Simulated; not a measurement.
**Band-structure calculation of PtS$_{2}$ (part 1 of 2)**

System: PtS$_{2}$ (P-3m1, 3 atoms in the cell).
Method: DFT, PBE with spin-orbit coupling, plane waves, PAW.

The structure was built on a prototype by a generator. The geometry comes from this level: r2scan-rvv10. Figures and captions count atoms from 1; the log counts them from 0 in places.

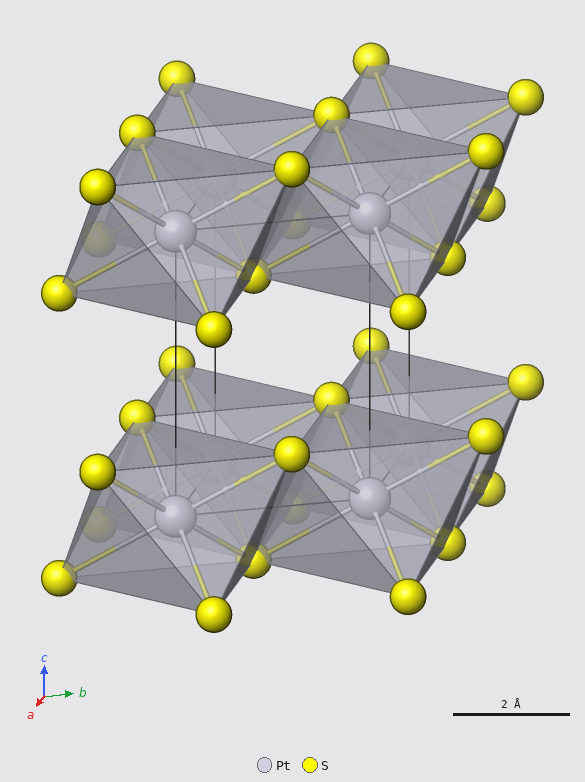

*The structure as given in the input (polyhedral view of the cell of the calculation, seen slightly off an axis; polyhedra are completed across the faces of the cell). An atom can appear more than once, as a periodic image.*

## Summary

- outcome: converged
- space group (tolerance 0.01 Å): P-3m1 (164)
- electrons treated: 30
- free energy: −14362.8424 eV
- Fermi energy: 11.000 eV
- gap on the k-point mesh: 0.76 eV
- net moment of the cell: 0.00 μB
- integrated absolute moment: 0.00 μB
- pressure: 3.70 GPa
- largest force (length of the vector): 0.085 eV/Å
- hardware: 2 threads of Arm Neoverse V2, 24 GiB of memory available, shared host
- wall time: 22 s (CPU time 43 s)
- peak memory: 0.61 GiB

## The input
```yaml
crystal:
  lattice:
    - [3.5526415796, 0.0, 0.0]
    - [-1.7763207898, 3.0766778585, 0.0]
    - [0.0, 0.0, 5.1227110578]
  atoms:
    - { symbol: Pt, position: [0.0, 0.0, 0.0] }
    - { symbol: S, position: [0.3333333333, 0.6666666667, 0.2392599766] }
    - { symbol: S, position: [0.6666666667, 0.3333333333, 0.7607400234] }
kpoints:
  mp_grid: { grid: [12, 12, 6] }
  band_path:
    path:
      - [0.0, 0.0, 0.0]
      - [0.5, 0.0, 0.0]
      - [0.3333333333, 0.3333333333, 0.0]
      - [0.0, 0.0, 0.5]
      - [0.5, 0.0, 0.5]
      - [0.3333333333, 0.3333333333, 0.5]
      - [0.0, 0.169271, 0.1875]
      - [0.0, 0.28125, 0.299479]
      - [0.0, 0.25, 0.3333333333]
    npoints: 1
hamiltonian:
  xc: pbe
scf:
  occupations: { method: fermi_dirac, width: 0.02 }
  n_extra_bands: 8
magnetization:
  noncollinear: true
  spin_orbit: true
output:
  forces: true
  stress: true
  eigenvalues: true
  write_density: true
  write_potential: true
  elf: true
  volumetric_format: npy
```

Launch command:
```bash
dft run input.yaml --threads 2 --pin off --max-ram 2211MiB --backend cpu --events-out ev --progress --plain --runs-dir out
```

## What the program printed
```
scf.n_extra_bands = 8 over 30 filled bands (N_el = 30.0): the run solves 38 bands
Engine: dft, aarch64-unknown-linux-gnu
Pseudopotentials: kind: paw_fr
Pseudopotential: Pt, paw_fr, valence charge 18, recommended cutoff 420 eV (normal), Pt.paw#standard-fr
Pseudopotential: S, paw_fr, valence charge 6, recommended cutoff 420 eV (normal), S.paw#standard-fr
Functional definition: PBE
  parameter kappa = 0.804
  parameter beta = 0.06672455060314922
  exchange = pbe_x(kappa = kappa, mu = beta*pi^2/3)
  correlation = pbe_c(beta = beta)
non-collinear run that drives no moment, with spin-orbit: no starting moment large enough to seed its density (crystal.atoms[].spin), no starting occupations that ask for one, no magnetisation constraint and no magnetic field, so the semilocal B_xc is pinned to zero
Crystal: 3 atoms, lattice volume = 55.993 Å³
Basis set: ecut = 420 eV, 1079 PW (Γ), exchange–correlation on 48×48×72 points (8 copies of the dense FFT grid, shifted against one another)
Bands: 38, of which v1, the nominal top of the filled ones, is band 30 counted from 1 (29 counted from 0)
Symmetry: 12 space group operations + 12 with time reversal
Magnetic group: BNS 164.86 (UNI 1316), of the structure as read, at distance tolerance 3.8e-5 Å
k-points: 100 of 864
Projection manifold: j_resolved (fully-relativistic pseudo-atomic orbitals)
Non-local potential: Pt, projectors of the file, l = 0: 3, l = 1: 4, l = 2: 4, l = 3: 2
Non-local potential: S, projectors of the file, l = 0: 2, l = 1: 4, l = 2: 4
PAW form: soft (Blöchl's): semilocal exchange-correlation on the pseudo side does not see the compensation charge
PAW one-centre angular grid: Pt, 590 points (default); XC on 64 Gauss nodes
PAW one-centre angular grid: S, 110 points (default); XC on 64 Gauss nodes
Initial density: superposition of atomic densities (chi_scale 0.1, normalization cell, long waves kept (reshape's long-wave potential 0.02 eV rms))
Initial wavefunctions: pseudopotential atomic-orbital guess
Functional: x = pbe(κ = 0.804, μ = 0.2195149727645171), c = pbe(β = 0.06672455060314922)
SCF iter   1: F=—  HF=-14363.408672 eV  |F-HF|=—  |Δ(HF+E_count)|=         —  Δρ=8.11e-2  dr2=3.12e0  dr2_m=0.00e0 (ungated)  ethr=3.10e-3  |M|=0.00e0 ∫|m|=0.00e0 μB  |m|>n=0.0e0 m-floor=0.0e0 τ_xc=0.0e0  β_m=0.30  ⟨swp⟩=8.0  Hψ=9452  notcnv=0
preconditioner: auto → Resta (q_TF=auto, 2.459 Å⁻¹)  ε∞=6.9  [insulator: Δε(μ)=1.126 eV  Ē_g=9.591 eV  σ=0.020 eV  W_gap=1.00  n_scr=22 (ndim 8)  ℏωp=23.3 eV  f_vac=0.005  D(μ)=0.00/eV (n_scr^D=0)  ε∞_Penn≈6.9]
spin=Noncollinear: Resta preconditioning applied to the charge; magnetization (m_x, m_y, m_z) channels mix plain (no charge-response kernel on spin).
SCF iter   2: F=—  HF=-14362.910874 eV  |F-HF|=—  |Δ(HF+E_count)|=   4.98e-1  Δρ=4.34e-2  dr2=4.72e-1  dr2_m=0.00e0 (ungated)  ethr=3.10e-3  |M|=0.00e0 ∫|m|=0.00e0 μB  |m|>n=0.0e0 m-floor=0.0e0 τ_xc=0.0e0  β_m=0.39  ⟨swp⟩=2.5  Hψ=3422  notcnv=0  defer=400
SCF iter   3: F=—  HF=-14362.847286 eV  |F-HF|=—  |Δ(HF+E_count)|=   6.36e-2  Δρ=1.98e-2  dr2=8.37e-2  dr2_m=0.00e0 (ungated)  ethr=1.57e-3  |M|=0.00e0 ∫|m|=0.00e0 μB  |m|>n=0.0e0 m-floor=0.0e0 τ_xc=0.0e0  β_m=0.70  ⟨swp⟩=2.9  Hψ=2751  notcnv=0  defer=400
SCF iter   4: F=—  HF=-14362.841509 eV  |F-HF|=—  |Δ(HF+E_count)|=   5.78e-3  Δρ=1.66e-3  dr2=2.01e-3  dr2_m=0.00e0 (ungated)  ethr=2.79e-4  |M|=0.00e0 ∫|m|=0.00e0 μB  |m|>n=0.0e0 m-floor=0.0e0 τ_xc=0.0e0  β_m=0.84  ⟨swp⟩=2.0  Hψ=2084  notcnv=0  defer=396
SCF iter   5: F=—  HF=-14362.842123 eV  |F-HF|=—  |Δ(HF+E_count)|=   6.14e-4  Δρ=6.01e-4  dr2=2.43e-4  dr2_m=0.00e0 (ungated)  ethr=6.71e-6  |M|=0.00e0 ∫|m|=0.00e0 μB  |m|>n=0.0e0 m-floor=0.0e0 τ_xc=0.0e0  β_m=0.92  ⟨swp⟩=2.0  Hψ=2762  notcnv=0  defer=396
SCF iter   6: F=—  HF=-14362.842331 eV  |F-HF|=—  |Δ(HF+E_count)|=   2.08e-4  Δρ=1.38e-4  dr2=9.88e-6  dr2_m=0.00e0 (ungated)  ethr=8.09e-7  |M|=0.00e0 ∫|m|=0.00e0 μB  |m|>n=0.0e0 m-floor=0.0e0 τ_xc=0.0e0  β_m=0.96  ⟨swp⟩=2.0  Hψ=2706  notcnv=0  defer=396
SCF iter   7: F=—  HF=-14362.842351 eV  |F-HF|=—  |Δ(HF+E_count)|=   1.96e-5  Δρ=2.17e-5  dr2=2.87e-7  dr2_m=0.00e0 (ungated)  ethr=3.29e-8  |M|=0.00e0 ∫|m|=0.00e0 μB  |m|>n=0.0e0 m-floor=0.0e0 τ_xc=0.0e0  β_m=0.98  ⟨swp⟩=2.0  Hψ=2942  notcnv=0  defer=396
SCF iter   8: F=-14362.842352 eV  HF=-14362.842352 eV  |F-HF|=2.50e-8  |Δ(HF+E_count)|=   6.86e-7  Δρ=6.02e-6  dr2=2.85e-8  dr2_m=0.00e0 (ungated)  ethr=3.33e-10  |M|=0.00e0 ∫|m|=0.00e0 μB  |m|>n=0.0e0 m-floor=0.0e0 τ_xc=0.0e0  ⟨swp⟩=14.8  Hψ=14865  notcnv=0
SCF 1 converged in 8 iterations: F = -14362.842352 eV  dr2 = 2.85e-8
  greatest PAW one-centre occupation: 1.000 electrons in one spin orbital (limit 2), on the Pt atom at site 0 (counted from 0), in its partial waves of l = 0
```

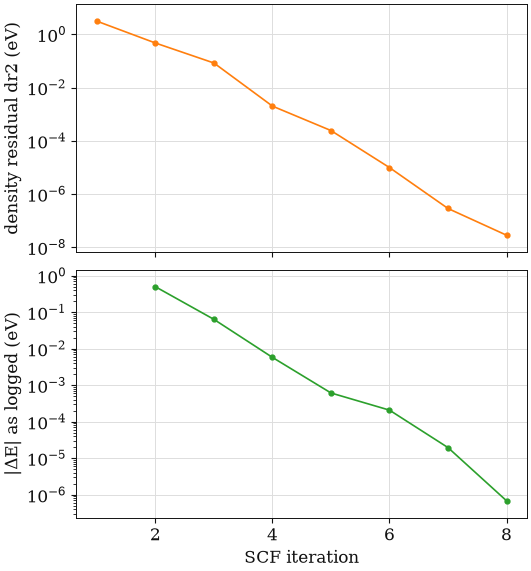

*Convergence of the self-consistent field: density residual dr2 and size of the energy change against the SCF iteration.*

The residual falls at every step.

```
NSCF: frozen V_eff on 9 k-points
SCF converged after 8 iterations
Magnetization: |M| = 0.0000 μB,  M = (+0.0000, +0.0000, +0.0000) μB
Absolute magnetization: 0.0000 μB (∫|m|)
  site 0: m = (+0.0000, +0.0000, +0.0000) μB, |m| = 0.0000 μB  (R = 0.99 Å)
  site 1: m = (+0.0000, +0.0000, +0.0000) μB, |m| = 0.0000 μB  (R = 0.99 Å)
  site 2: m = (+0.0000, +0.0000, +0.0000) μB, |m| = 0.0000 μB  (R = 0.99 Å)
Free energy (F): -14362.842352 eV
Harris-Foulkes:  -14362.842352 eV  (|F-HF|=2.50e-8)
Internal energy: -14362.842352 eV  (E = F + TS)
E sigma→0 (E₀):  -14362.842352 eV
Fermi energy:    10.999646 eV
--- Per-component energies (eV) ---
  E_band       = -331.799725
  E_kinetic    = 850.340657
  E_local      = -3105.180818  (includes V_loc(G=0)·N_el)
  E_nonlocal   = 243.465058
  E_hartree    = 1225.240242
  E_xc         = -456.311819
  E_vxc        = -478.246965  (∫ρ·V_xc dr)
  E_paw        = -10680.211418  (= ΣΔE_a)
  E_vpaw       = -292.661439  (= ΣTr[D̂ρ^β])
  E_aug_tail   = 0.000156  (compensation charges beyond the density's cutoff)
  E_ewald      = -2440.184410
  E_smearing   = -0.000000  (= −TS)
  E_closure    = 0.000000  (closes the sum)
  Σ components = -14362.842352   (vs F -14362.842352, Δ=0.00e0)
--- Forces (eV/Å), atoms counted from 1 ---
  atom   1  Pt    -0.00000000    -0.00000000     0.00000000
  atom   2  S     -0.00000000    -0.00000000     0.08521837
  atom   3  S      0.00000000     0.00000000    -0.08521837
  max |Σ_I F_I| component: 2.31e-18 eV/Å
--- Stress (GPa, compression-positive) ---
        4.143893       0.000000       0.000000
        0.000000       4.143893      -0.000000
        0.000000      -0.000000       2.824398
  P = ⅓ Tr σ = 3.7041 GPa (37.041 kbar)
--- Band table (eV; the first three rows and the last of 100) ---
  k-point 0: bands = ["-88.6190", "-88.6190", "-53.9519", "-53.9519", "-39.0006", "-39.0006", "-38.9393", "-38.9393", "-4.5462", "-4.5462", "-1.7262", "-1.7262", "3.7308", "3.7308", "3.8478", "3.8478", "4.2673", "4.2673", "6.6964", "6.6964", "6.9407", "6.9407", "8.7180", "8.7180", "9.4147", "9.4147", "9.6680", "9.6680", "10.5891", "10.5891", "12.6117", "12.6117", "12.8782", "12.8782", "15.2636", "15.2636", "16.0090", "16.0090"]
  k-point 1: bands = ["-88.6190", "-88.6190", "-53.9519", "-53.9519", "-39.0006", "-39.0006", "-38.9393", "-38.9393", "-4.4736", "-4.4736", "-1.9108", "-1.9108", "3.8532", "3.8532", "3.9707", "3.9707", "4.3182", "4.3182", "6.7053", "6.7053", "6.9343", "6.9343", "8.6374", "8.6374", "9.3607", "9.3607", "9.6036", "9.6036", "10.2601", "10.2601", "12.7402", "12.7402", "12.9999", "12.9999", "15.3839", "15.3839", "16.4538", "16.4538"]
  k-point 2: bands = ["-88.6190", "-88.6190", "-53.9519", "-53.9519", "-39.0006", "-39.0006", "-38.9393", "-38.9393", "-4.3009", "-4.3009", "-2.2847", "-2.2847", "3.8643", "3.8643", "4.1850", "4.1850", "4.7361", "4.7361", "6.7455", "6.7455", "6.9216", "6.9216", "8.3206", "8.3206", "9.2597", "9.2597", "9.4843", "9.4843", "9.7333", "9.7333", "12.9985", "12.9985", "13.2547", "13.2547", "15.7403", "15.7403", "17.2483", "17.2483"]
  k-point 99: bands = ["-88.6185", "-88.6185", "-53.9553", "-53.9553", "-39.0232", "-39.0232", "-38.9436", "-38.9436", "-2.4648", "-2.4648", "-2.3893", "-2.3893", "4.2010", "4.2010", "4.4397", "4.4397", "4.5103", "4.5103", "6.0835", "6.0835", "6.4217", "6.4217", "6.9472", "6.9472", "7.2947", "7.2947", "8.6878", "8.6878", "8.9159", "8.9159", "12.7126", "12.7126", "12.7402", "12.7402", "17.5660", "17.5660", "18.1968", "18.1968"]
```
